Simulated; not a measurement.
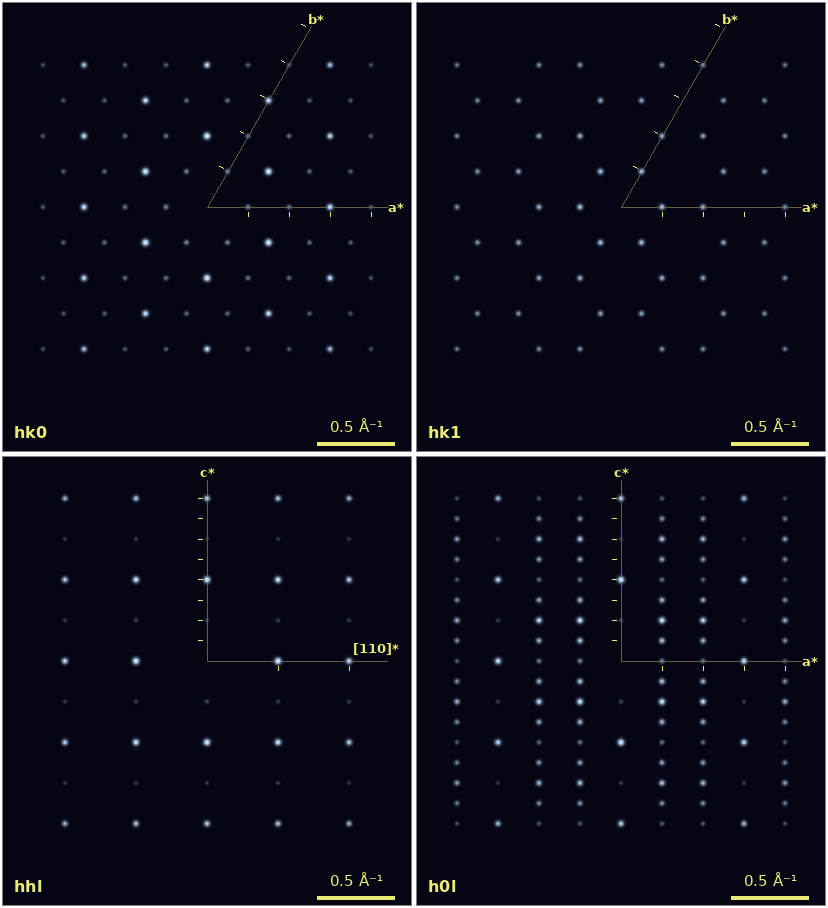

Simulated precession-type sections (X-rays; kinematic intensities, B = 0.5 Å²). The ticks mark integer indices of the conventional cell.

### Read the reciprocal cell and give the direct cell.

a* = 0.269, b* = 0.269, c* = 0.133 Å⁻¹, γ* = 60°; the cell is hexagonal with a = 4.29 Å, c = 7.50 Å (hexagonal axes).

### Which reflection conditions do the layers show?

Reflections are present only under these conditions. hkl: no condition; hk0: no condition; h0l: no condition; hhl: l = 2n; 00l: l = 2n. The lattice is primitive (P). Further gaps, such as 0 3 1, 3 0 1, 3 0 3, come from atoms on special positions, not from the group's general conditions.

### Which space groups fit?

The intensities have Laue symmetry 6/mmm (the hk0 layer shows 6mm, hk1 shows 6mm). With these conditions the candidates are P6_3mc (No. 186), P-62c (No. 190), P6_3/mmc (No. 194). Diffraction geometry alone does not choose among them; the structure has P6_3/mmc. The compound is CeSb. Structure: coordinates from a relaxation at fixed volume with the program, DFT PBEsol, scalar-relativistic, plane waves, PAW; the starting structure was generated, so it need not be a known form of this composition.

Run time: the PBEsol fixed-volume relaxation behind this (4 atoms in its input) took 52 s of wall time on 4 threads (processor not recorded). The program was a development build.
